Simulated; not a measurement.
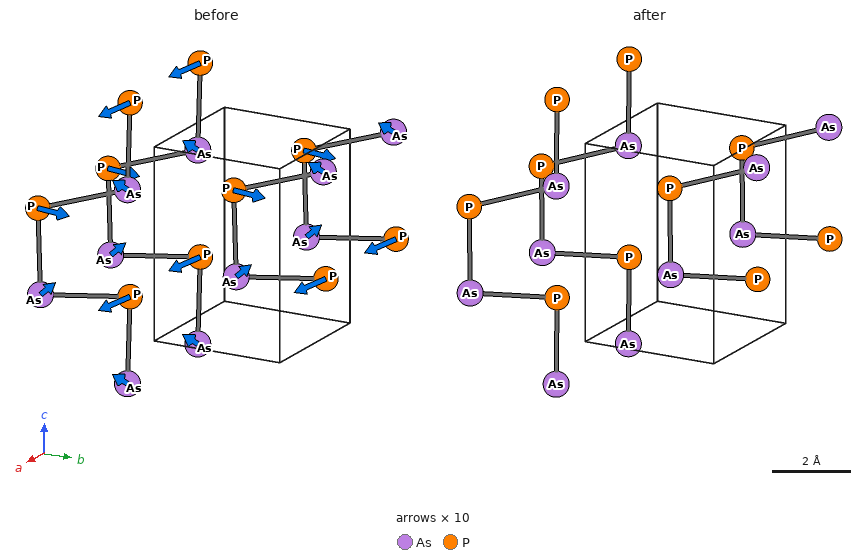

The structure of solid AsP (built on the CdTe-36 type type) before (left) and after (right) a relaxation, at one scale. The blue arrows give the displacements (the part carried along by the change of the cell is left out), magnified 10 times.

A ball-and-stick model of the cell of the calculation, repeated 2 × 1 × 1 with one cell outlined, seen from a free direction.

These are results of an electronic-structure code, DFT, r2SCAN+rVV10, plane waves, PAW, not measurements. (plane-wave cutoff 500 eV; k-point mesh 6 × 6 × 4; occupations fermi dirac; smearing width 0.03 eV; no spin polarisation; cell and atoms relaxed; force threshold 0.01 eV/Å; at most 120 steps)

> Summarise the run.

The largest moves relative to the cell, 0.092 Å, are those of P atoms. Largest moves by element: P 0.092 Å, As 0.052 Å. Cell: a = b 3.706 → 3.780 Å (+2.0 %), c 5.303 → 5.418 Å (+2.2 %), γ 90.8° → 91.3°. Volume +6.3 %. Near-neighbour distances that change, for instance: As–P 2.431 → 2.369 Å, As–P 2.373 → 2.362 Å. Among the angles between lasting bonds that change: As–P–As 95.0° → 97.8°. The space group stays Cmc2_1 (No. 36). Over 7 accepted moves (8 points after the start) the energy falls by 8.6 meV per atom. The largest force component goes from 0.16 to 0.0038 eV/Å. The pressure goes from 1.18 to 0.01 GPa. The SCF was repeated once at an unchanged geometry on a basis and grid sized afresh for the cell, which shifted the energy by 0.1 meV per atom at most.

The r2SCAN+rVV10 relaxation behind this (4 atoms in its input) needed 1.9 min of wall time on 2 threads of Intel Xeon Platinum 8259CL (Skylake/Cascade Lake), with a peak memory of 0.63 GiB. The command was `dft run input.yaml --threads 2 --pin off --max-ram 2211MiB --backend cpu --events-out ev --progress --plain --runs-dir out`. The host was shared with other jobs. The program was a development build.
